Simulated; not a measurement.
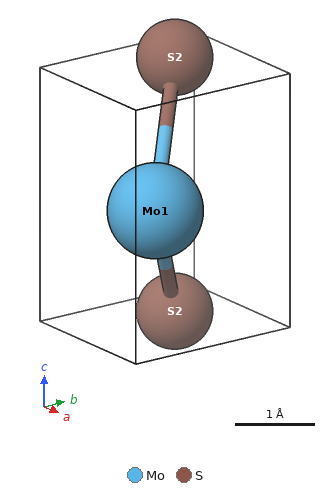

Figure 1. The input geometry (ball-and-stick view of the cell of the calculation, seen slightly off an axis; atoms are numbered from 1 in the order of the input). An atom can appear more than once, as a periodic image. Near neighbours in the periodic cell (some may lie outside the picture): Mo has 6 S at 2.47 Å; S has 6 Mo at 2.47 Å.

**MoS: band-structure calculation**

- system: MoS (P-6m2, 2 atoms in the cell)
- method: DFT PBE, scalar-relativistic, plane waves, PAW, no spin polarisation

The structure was made by a generator, so it may or may not be a known phase. Figures and captions count atoms from 1; the log counts them from 0 in places.

### Input file
```yaml
crystal:
  lattice:
    - [3.2053395886, 0.0, 0.0]
    - [-1.6026697943, 2.7759055115, 0.0]
    - [0.0, 0.0, 3.2812253624]
  atoms:
    - { symbol: Mo, position: [0.6666666667, 0.3333333333, 0.5] }
    - { symbol: S, position: [0.3333333333, 0.6666666667, 0.0] }
basis:
  ecutwfc: 420
kpoints:
  mp_grid: { grid: [18, 18, 18] }
  band_path:
    path:
      - [[0.0, 0.0, 0.0], [0.5, 0.0, 0.0], [0.33333333, 0.33333333, 0.0], [0.0, 0.0, 0.0], [0.0, 0.0, 0.5], [0.5, 0.0, 0.5], [0.33333333, 0.33333333, 0.5], [0.0, 0.0, 0.5]]
      - [[0.5, 0.0, 0.5], [0.5, 0.0, 0.0]]
      - [[0.33333333, 0.33333333, 0.5], [0.33333333, 0.33333333, 0.0]]
    npoints: 14
hamiltonian:
  xc: pbe
scf:
  occupations: { method: gaussian, width: 0.1 }
  n_extra_bands: 6
output:
  forces: true
  stress: true
  eigenvalues: true
  populations: true
  dos: { projected: true, de: 0.02, nscf_kmesh: { grid: [22, 22, 22] } }
  bader: true
  write_density: true
  write_potential: true
  elf: true
  volumetric_format: npy
```

Machine: 1 thread of Intel Xeon @ 2.50GHz (Skylake/Cascade Lake), 189 GiB of memory available, shared host.

Launch command:
```bash
dft run input.yaml --threads 1 --pin off --max-ram 2560MiB --backend cpu --events-out ev --progress --plain --runs-dir out
```

### The program's output
```
scf.n_extra_bands = 6 over 10 filled bands (N_el = 20.0): the run solves 16 bands
Engine: dft, x86_64-unknown-linux-gnu
Pseudopotentials: kind: paw
Pseudopotential: Mo, paw, valence charge 14, recommended cutoff 420 eV (normal), Mo.paw
Pseudopotential: S, paw, valence charge 6, recommended cutoff 420 eV (normal), S.paw
Functional definition: PBE
  parameter kappa = 0.804
  parameter beta = 0.06672455060314922
  exchange = pbe_x(kappa = kappa, mu = beta*pi^2/3)
  correlation = pbe_c(beta = beta)
Crystal: 2 atoms, lattice volume = 29.195 Å³
Basis set: ecut = 420 eV, 563 PW (Γ), exchange–correlation on 48×48×48 points (8 copies of the dense FFT grid, shifted against one another)
Bands: 16, of which v1, the nominal top of the filled ones, is band 10 counted from 1 (9 counted from 0)
Symmetry: 12 space group operations
Space group: P-6m2 (ITA 187), of the structure as read, at distance tolerance 3.1e-5 Å
k-points: 370 of 5832 (time reversal used)
Non-local potential: Mo, projectors of the file, l = 0: 3, l = 1: 2, l = 2: 2, l = 3: 1
Non-local potential: S, projectors of the file, l = 0: 2, l = 1: 2, l = 2: 2
PAW form: soft (Blöchl's): semilocal exchange-correlation on the pseudo side does not see the compensation charge
PAW one-centre angular grid: Mo, 590 points (default); XC on 64 Gauss nodes
PAW one-centre angular grid: S, 110 points (default); XC on 64 Gauss nodes
Initial density: superposition of atomic densities (neutral atoms: chi_scale 0, normalization atom), corrected by the library's trained network
Initial wavefunctions: pseudopotential atomic-orbital guess
Functional: x = pbe(κ = 0.804, μ = 0.2195149727645171), c = pbe(β = 0.06672455060314922)
SCF iter   1: F=—  HF=-5858.593775 eV  |F-HF|=—  |Δ(HF+E_count)|=         —  Δρ=6.38e-3  dr2=7.97e-3  ethr=1.77e-3  ⟨swp⟩=5.4  Hψ=32995  notcnv=0
preconditioner: auto → none  [metal: Δε(μ)=0.004 eV  Ē_g=10.770 eV  σ=0.100 eV  W_gap=0.02  n_scr=8 (ndim 8)  ℏωp=23.8 eV  f_vac=0.000  D(μ)=1.89/eV (n_scr^D=20)  sad-step TF]
SCF iter   2: F=—  HF=-5858.593172 eV  |F-HF|=—  |Δ(HF+E_count)|=   6.03e-4  Δρ=3.96e-3  dr2=3.69e-3  ethr=3.99e-5  ⟨swp⟩=1.1  Hψ=8904  notcnv=0  defer=2
SCF iter   3: F=—  HF=-5858.593227 eV  |F-HF|=—  |Δ(HF+E_count)|=   5.58e-5  Δρ=6.98e-4  dr2=1.19e-4  ethr=1.84e-5  ⟨swp⟩=2.4  Hψ=7834  notcnv=0  defer=4
SCF iter   4: F=—  HF=-5858.593199 eV  |F-HF|=—  |Δ(HF+E_count)|=   2.85e-5  Δρ=1.60e-4  dr2=3.12e-6  ethr=5.93e-7  ⟨swp⟩=2.3  Hψ=8680  notcnv=0  defer=4
SCF iter   5: F=—  HF=-5858.593231 eV  |F-HF|=—  |Δ(HF+E_count)|=   3.21e-5  Δρ=4.40e-5  dr2=4.78e-7  ethr=1.56e-8  ⟨swp⟩=2.4  Hψ=8679  notcnv=0  defer=4
SCF iter   6: F=-5858.593231 eV  HF=-5858.593231 eV  |F-HF|=2.18e-8  |Δ(HF+E_count)|=   6.10e-8  Δρ=1.22e-5  dr2=3.42e-8  ethr=5.00e-10  ⟨swp⟩=11.5  Hψ=38033  notcnv=0
SCF 1 converged in 6 iterations: F = -5858.593231 eV  dr2 = 3.42e-8
  greatest PAW one-centre occupation: 0.998 electrons in one spin orbital (limit 2), on the Mo atom at site 0 (counted from 0), in its partial waves of l = 0
```

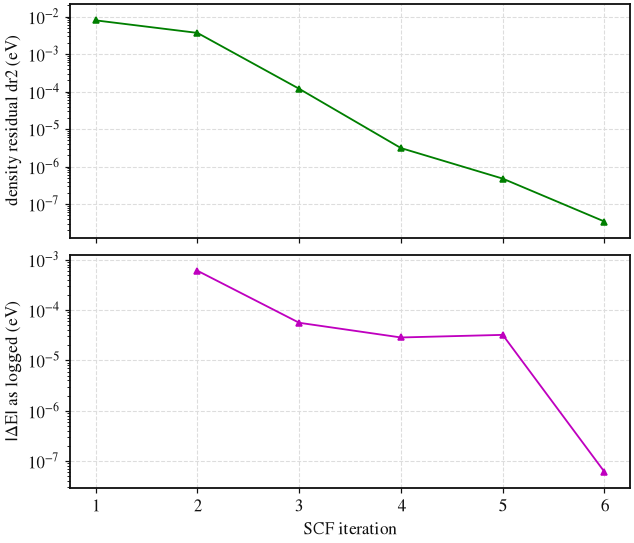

Figure 2. Convergence of the self-consistent field: density residual dr2 and size of the energy change against the SCF iteration. The residual falls at every step.

```
NSCF: frozen V_eff on 129 k-points
NSCF: frozen V_eff on 624 k-points
SCF converged after 6 iterations
Free energy (F): -5858.593231 eV
Harris-Foulkes:  -5858.593231 eV  (|F-HF|=2.18e-8)
Internal energy: -5858.583721 eV  (E = F + TS)
E sigma→0 (E₀):  -5858.588476 eV
Entropy (-TS):   -0.009509 eV (-4.755 meV/atom)
Fermi energy:    17.796650 eV
--- Per-component energies (eV) ---
  E_band       = -59.618584
  E_kinetic    = 553.850237
  E_local      = -1018.401425  (includes V_loc(G=0)·N_el)
  E_nonlocal   = 171.793172
  E_hartree    = 350.704213
  E_xc         = -282.135500
  E_vxc        = -318.725999  (∫ρ·V_xc dr)
  E_paw        = -3802.141883  (= ΣΔE_a)
  E_vpaw       = -149.547520  (= ΣTr[D̂ρ^β])
  E_aug_tail   = 0.000052  (compensation charges beyond the density's cutoff)
  E_ewald      = -1832.252588
  E_smearing   = -0.009509  (= −TS)
  E_closure    = 0.000000  (closes the sum)
  Σ components = -5858.593231   (vs F -5858.593231, Δ=0.00e0)
--- Forces (eV/Å), atoms counted from 1 ---
  atom   1  Mo     0.00000000     0.00000000     0.00000000
  atom   2  S      0.00000000     0.00000000     0.00000000
  max |Σ_I F_I| component: 1.48e-16 eV/Å
--- Stress (GPa, compression-positive) ---
       -0.003033       0.000000       0.000000
        0.000000      -0.003033       0.000000
        0.000000       0.000000       0.003664
  P = ⅓ Tr σ = -0.0008 GPa (-0.008 kbar)
--- Band table (eV; the first three rows and the last of 370) ---
  k-point 0: bands = ["-43.9762", "-18.1937", "-17.8846", "-17.8846", "0.8117", "13.0686", "13.0686", "13.1160", "13.7996", "17.4631", "17.4631", "19.3788", "19.3788", "20.7575", "25.1835", "25.6320"]
  k-point 1: bands = ["-43.9758", "-18.2011", "-17.8840", "-17.8840", "0.8501", "12.7689", "13.0873", "13.0873", "14.0880", "17.3045", "17.3045", "19.4917", "19.4917", "20.8424", "25.3043", "25.6119"]
  k-point 2: bands = ["-43.9745", "-18.2223", "-17.8823", "-17.8823", "0.9627", "12.1579", "13.1413", "13.1413", "14.5457", "16.9454", "16.9454", "19.6934", "19.6934", "21.0730", "25.6230", "25.6230"]
  k-point 369: bands = ["-43.9239", "-18.3346", "-18.1134", "-18.0834", "2.9826", "9.4505", "10.4616", "12.1429", "15.8963", "18.6202", "19.2222", "20.7154", "21.2083", "21.8438", "22.1633", "26.2828"]
--- Löwdin populations: 2 sites ---
  site symbol       q [e]
     0     Mo     13.9100
     1      S      5.8965
  spilling = 0.009675 (of n_electrons = 20.000000)
--- Bader charges: 2 sites ---
  site symbol  charge [e]  shift [e]
     0     Mo      0.9538     0.0015
     1      S     -0.9538     0.0015
  estimated error of the sums over rays = 4.5e-4 e
```

### File bader_charges.tsv
```
# site	symbol	x_ang	y_ang	z_ang	partial_charge_e	electrons	volume_ang3	relative_density_drop	shared_charge_e	partial_wave_shift_e
# quadrature_error_electrons = 4.5e-4
0	Mo	1.6027	0.9253	1.6406	0.95382	41.04618	13.68	-	0.95382	0.00146
1	S	0.0000	1.8506	0.0000	-0.95382	16.95382	15.51	-	-0.95382	0.00146
```

### File populations.tsv
```
# site	symbol	l	j	q
# orbitals = lowdin
# n_electrons = 20.000000
# spilling = 0.009675
0	Mo	0_4S	-	1.968110
0	Mo	0_5S	-	0.507283
0	Mo	1_4P	-	5.991140
0	Mo	2_4D	-	5.443503
1	S	0_3S	-	1.593786
1	S	1_3P	-	4.302685
```

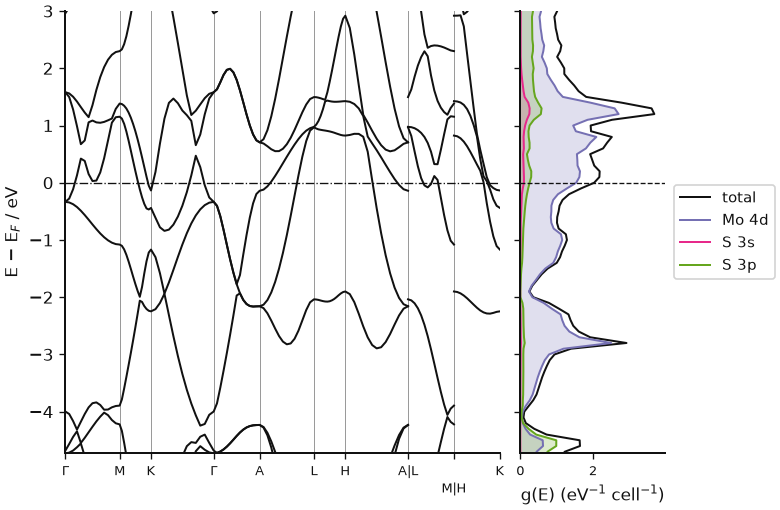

Figure 3. Band structure along Γ–M–K–Γ–A–L–H–A|L–M|H–K and density of states (projected on Löwdin-orthogonalised atomic shells), with energies from the Fermi level. Bands cross the Fermi level: a metal at this level of theory.

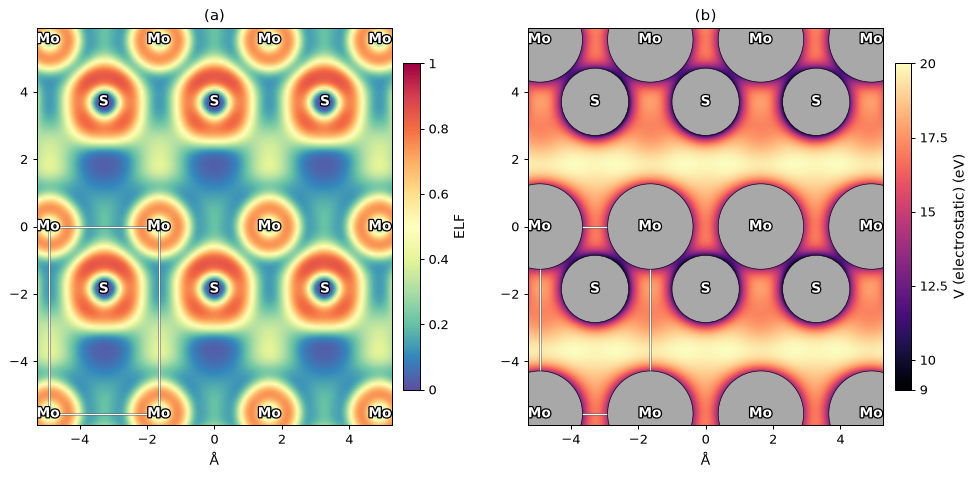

Figure 4. (a) ELF; (b) electrostatic potential energy of an electron on the (110) plane of the conventional cell. Grey discs, where drawn, cover atomic cores. The section cuts through Mo and S sites. Mo–S (2.47 Å): the ELF is about 0.35 at the midpoint. The strong features right at Mo lie inside the PAW spheres (semicore, d or f shells) and say nothing about bonding. Outside the cores the potential energy rises away from the atoms and is highest about 1.9 Å from the nearest atoms; outside the discs it spans about 10 eV, and its zero is arbitrary. The fields are those of the smooth PAW valence density.

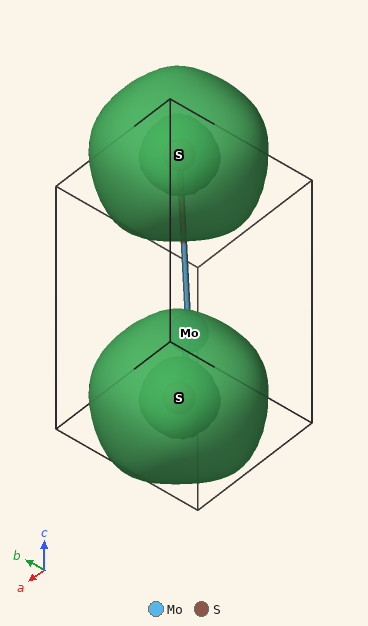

Figure 5. Isosurface of the electron localisation function at 0.6 (green), seen at an oblique angle. Only the valence region is drawn (cores and ρ < 0.01 e/Å³ removed). Sticks mark near contacts. The outline is the cell set on symmetry axes. Values along some short contacts: Mo–S (2.47 Å): the ELF is about 0.35 at the midpoint.

### Results in brief

- outcome: converged
- space group (tolerance 0.01 Å): P-6m2 (187)
- electrons treated: 20
- free energy: −5858.5932 eV
- Fermi energy: 17.797 eV
- gap on the k-point mesh: none (metallic)
- pressure: 0.00 GPa
- largest force (length of the vector): under 0.001 eV/Å
- wall time: 96 s
- peak memory: 0.49 GiB
